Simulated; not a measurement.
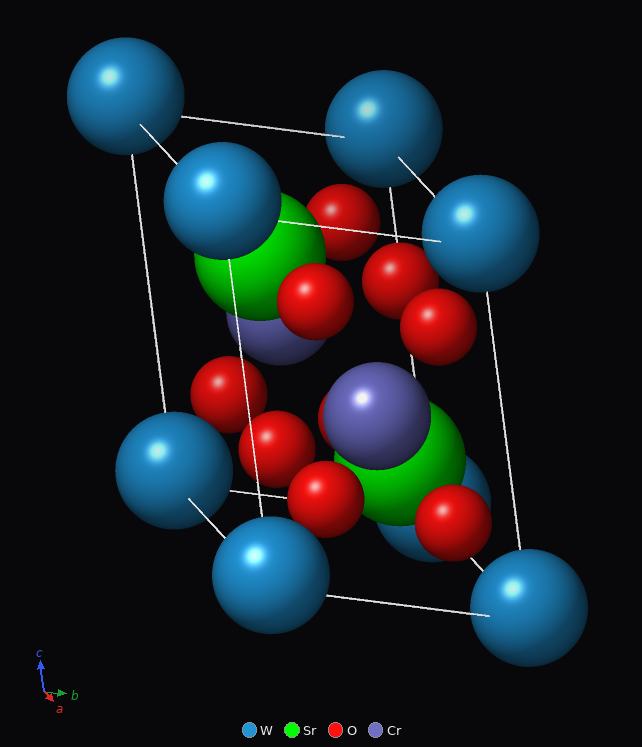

The crystal in a spheres-only representation, seen slightly off an axis. The edges of the cell (the run's own, in a reduced setting) are marked. A few atoms beyond the faces are included.

```
CELL_PARAMETERS angstrom
-3.87187 -3.87961 -0.00386
3.87520 -0.00720 -3.87990
3.87902 -0.00329 3.88372
ATOMIC_POSITIONS crystal
W 0.01522 0.99930 0.03907
Sr 0.50558 0.73331 0.26792
Sr 0.53623 0.27689 0.78494
O 0.97891 0.26577 0.25501
O 0.54210 0.81482 0.76426
O 0.99303 0.79325 0.76519
O 0.52012 0.24986 0.25917
O 0.00718 0.74714 0.24182
O 0.04937 0.30236 0.80618
Cr 0.99473 0.50509 0.50268
```

Method used: DFT, PAW plane waves, PBE+U. It ran with a 420 eV plane-wave basis, k-points about 0.35 Å⁻¹ apart, Fermi-Dirac smearing of 0.082 eV, U_eff = 5.84 eV on Cr d, U_eff = 2.62 eV on W d, around-mean-field double counting, collinear spins. The pressure of the cell is 20 GPa.

Q: What charge does Bader's analysis assign to each element?

A: Sr +1.58 e; Cr +1.55 e; W +2.88 e; O -1.35 to -1.22 e.

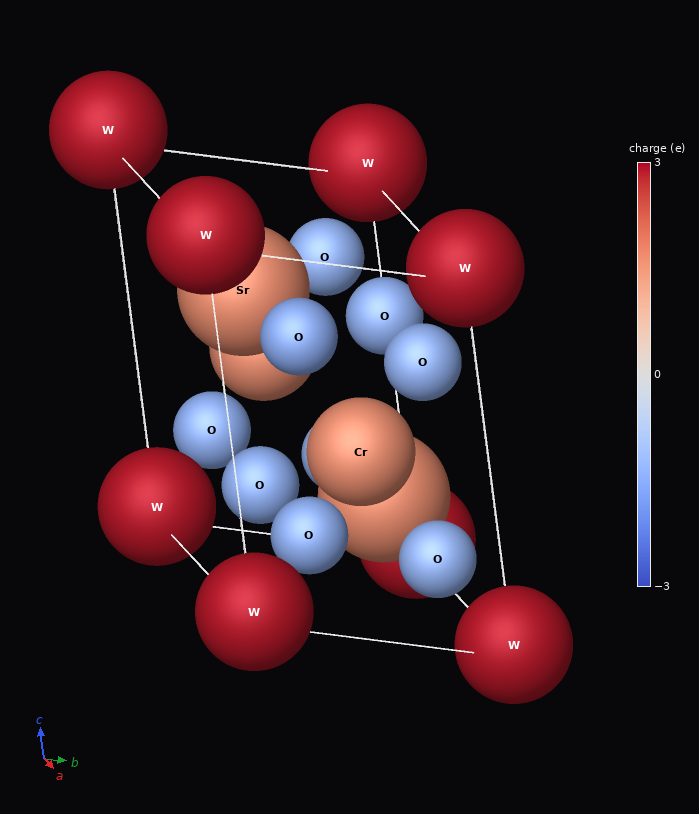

The atoms coloured by those charges.

The geometry is that of a generated cell, made by substituting some atoms of a known structure, with the atoms shaken, without relaxation. An electronic-structure calculation with the program was run on it.

At this level of theory the cell isn't at rest (compressed, at 20 GPa and force components up to 6.0 eV/Å), so its distances can differ from those at equilibrium, the more so the softer the solid.

The run behind this (10 atoms in its input) took 2.9 min of wall time on 2 threads of Intel Xeon Platinum 8488C (Sapphire Rapids). The command was `dft run input.yaml --threads 2 --pin off --max-ram 5120MiB --backend cpu --events-out ev --progress --plain --runs-dir out`. The host was shared, so the time is rough. The program was a development build.
